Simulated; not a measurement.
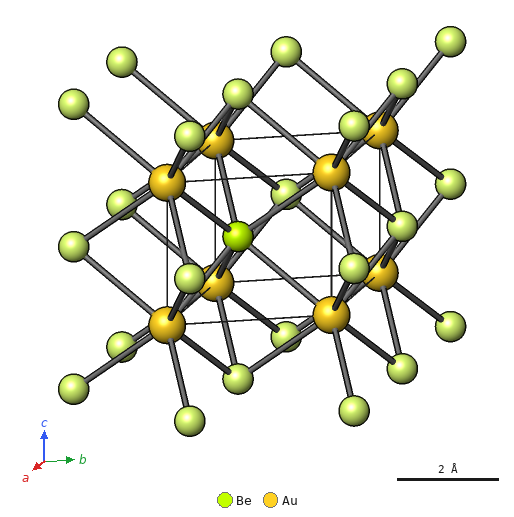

An orthographic ball-and-stick view of the structure, slightly off an axis. Thin lines show the conventional unit cell, with boundary atoms drawn in all their periodic places. Atoms just outside the outline that bond to atoms inside are added, in fainter colours.

BeAu, tungsten carbide (WC) type, space group P-6m2 (No. 187), a = 3.347 Å, b = 3.347 Å, c = 2.924 Å, α = 90.00°, β = 90.00°, γ = 120.00°. Starting structure: a structure type filled with these elements by a generator (whether the compound takes this form wasn't checked). Earlier steps of the study may have refined or changed the cell and positions. It went into a calculation with the program.

This one geometry was computed with an electronic-structure code (DFT, plane waves, PAW) at four levels of theory: r2SCAN, PBE with spin-orbit coupling, PBE and PBEsol.

### Which level gives the highest pressure at this volume, and what does that say about its equilibrium volume?

Highest: PBE (0.0 GPa), which points to the largest equilibrium volume. Lowest, with the smallest volume: PBEsol (-4.5 GPa). Levels within 0.5 GPa of each other can't be told apart.

### How does the band gap change with the level of theory?

All levels give a metal.

### Collect the results in a table.

| level | cutoff (eV) | k-mesh of the run's cell | gap (eV) | pressure (GPa) |
| --- | --- | --- | --- | --- |
| r2SCAN | 500 | 18×18×18 | metal | -1.9 |
| PBE with spin-orbit coupling | 420 | 18×18×18 | metal | -0.9 |
| PBE | 420 | 18×18×18 | metal | 0.0 |
| PBEsol | 420 | 18×18×18 | metal | -4.5 |

Gaps are taken on the k-mesh or band path of each run.

Wall times with 2 atoms in the input: PBEsol single point, 41 s; PBE single point, 41 s; PBE single point with spin-orbit coupling, 76 s; r2SCAN single point, 77 s. They ran on one thread of Arm Neoverse V2. Launch command: `dft run input.yaml --threads 1 --pin off --max-ram 2560MiB --backend cpu --events-out ev --progress --plain --runs-dir out`. The times give a sense of scale, and aren't a controlled comparison. The hosts were shared, and the program was a development build.
